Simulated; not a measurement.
Sm (P6_3/mmc, No. 194): a calculation's starting geometry; the starting structure was generated, so it need not be a known form of this composition.

```
CELL_PARAMETERS angstrom
3.60395 0.00000 0.00000
-1.80197 3.12111 0.00000
0.00000 0.00000 5.88645
ATOMIC_POSITIONS crystal
Sm 0.33333 0.66667 0.75000
Sm 0.66667 0.33333 0.25000
```

What will an integrated-DPC-like image along [310] show? Simulated as the projected potential of neutral atoms (B = 0.8 Å²) blurred by a 0.50 Å probe, the thin-sample limit of integrated differential phase contrast. Shot noise and the speckle of an amorphous layer were added.

The columns repeat on a rectangular net of 1.18 × 5.89 Å (plane group p2mg). All columns are alike (Sm). The shortest distance between visible columns is 1.18 Å in projection. Along the beam the structure repeats every 9.54 Å (by the cell; the image doesn't show it).

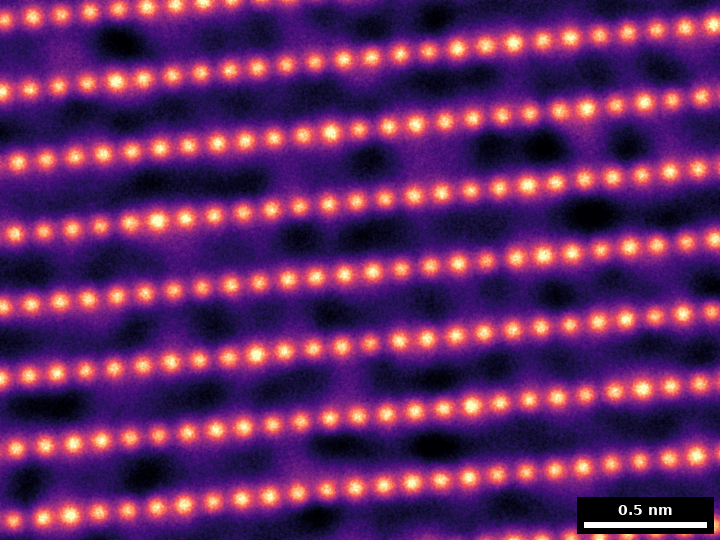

The simulated image.

Time and hardware: the PBE+U single point behind this (2 atoms in its input) took 16 s (wall time) on 4 threads (processor not recorded). The program was a development build.
